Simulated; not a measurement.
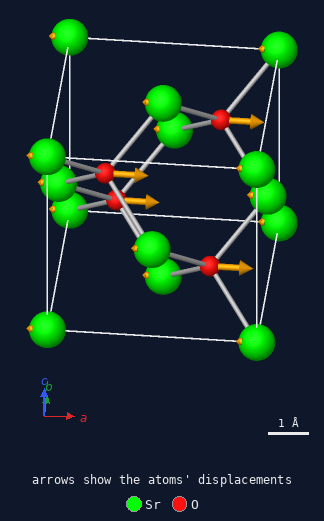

One vibrational mode of crystalline SrO (a generated structure) at a fixed volume at the zone centre. The orange arrows are the displacements of the atoms (eigenvector over the root of the mass), of arbitrary overall length and sign. Style: ball-and-stick. Shown: the conventional cell (4 times the calculation's cell), from a free direction. Lengths and directions refer to the drawn axes.

Computed with DFT PBE, scalar-relativistic, plane waves, PAW.

Input file:
```yaml
crystal:
  lattice:
    - [0.0, 2.6978, 2.6978]
    - [2.6978, 0.0, 2.6978]
    - [2.6978, 2.6978, 0.0]
  atoms:
    - { symbol: Sr, position: [0.0, 0.0, 0.0] }
    - { symbol: O, position: [0.25, 0.25, 0.25] }
basis:
  ecutwfc: 420
kpoints:
  mp_grid: { grid: [10, 10, 10] }
hamiltonian:
  xc: pbe
scf:
  occupations: { method: fixed }
output:
  eigenvalues: true
phonons:
  method: dfpt
  dielectric: true
  rigid_motions: translations
  eigenvectors: true
```

Command:
```bash
dft run input.yaml --threads 1 --pin off --max-ram 1228MiB --backend cpu --events-out ev --progress --plain --runs-dir out
```

Frequencies are those without the non-analytic (LO–TO) term.

> Describe the mode and give its frequency.

This is the T₂ mode (triply degenerate; one member of the set is drawn) at 379 cm⁻¹, the only optical level, infrared- and Raman-active by symmetry. The O sublattice moves against the Sr sublattice, along a; the kinetic energy is shared as O 85 %, Sr 15 %. Its infrared intensity is 24 (D/Å)²/amu for the set. The value is the transverse one; the longitudinal partner lies at 521 cm⁻¹.

Time and hardware: the PBE phonon run behind this took 19 s of wall time on one thread of Intel Xeon 6975P-C (Granite Rapids), with a peak memory of 0.59 GiB. The host was shared, so the time is rough. The program was a development build.
